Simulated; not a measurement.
```
Ca O
1.0
     5.05200    0.00000    0.00000
     0.00000    0.00000   -5.05200
     0.00000    5.05200    0.00000
Ca O
4 4
Direct
  0.50000 0.50000 0.00000
  0.00000 0.50000 0.50000
  0.00000 0.00000 0.00000
  0.50000 0.00000 0.50000
  0.25000 0.75000 0.25000
  0.75000 0.75000 0.75000
  0.75000 0.25000 0.25000
  0.25000 0.25000 0.75000
```

Space group F-43m; a generated structure, not necessarily the stable one; changed on purpose from its base cell (volume × 0.932 of the coarse rest volume); computed pressure about 7 GPa in this cell.

Computed with DFT PBEsol, scalar-relativistic, plane waves, PAW.

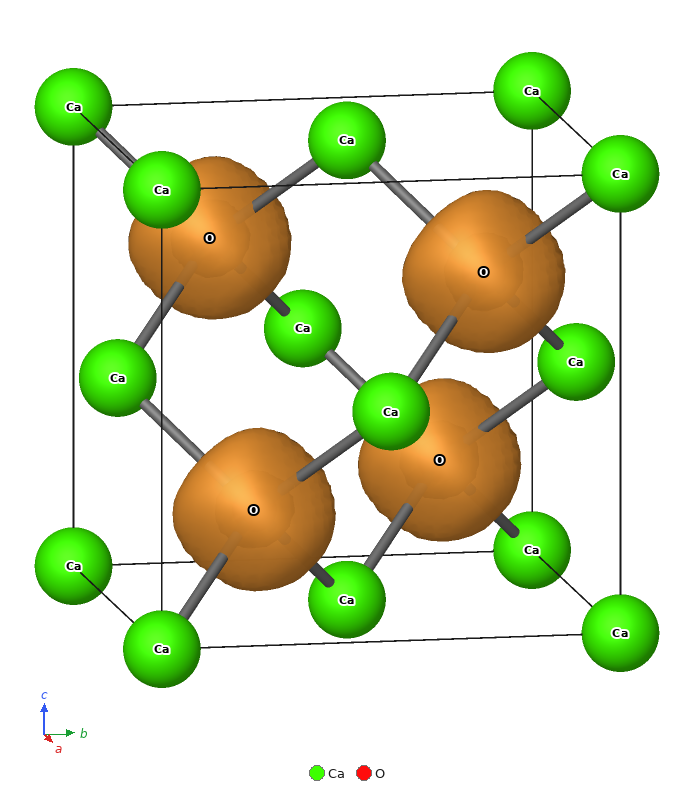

CaO. Isosurface of the electron localisation function at 0.75 (orange), seen slightly off an axis. Core shells and regions of very low density are left out. Sticks mark near contacts.

In a PAW calculation such maps are meaningful between the atoms, not at the nuclei.

**Identify the bonds, lone pairs and shells in this picture.**

At this value the surface marks out four regions wrapped around O (the valence shell of each), counted in one cell of 8 atoms. Any copies at cell faces, edges or corners count once.

Values along some short contacts:
Ca–O (2.19 Å): the ELF peaks at about 0.80 in the valence shell of O, 0.6 Å from its nucleus, and drops to about 0.10 between the two atoms (an ionic contact with no shared pair).

Time and hardware: the PBEsol single point behind this (2 atoms in its input) took 1.7 s of wall time on one thread of Arm Neoverse V2, with a peak memory of 0.27 GiB. The command was `dft run input.yaml --threads 1 --pin off --max-ram 1228MiB --backend cpu --events-out ev --progress --plain --runs-dir out`. The host was shared, and the program was a development build.
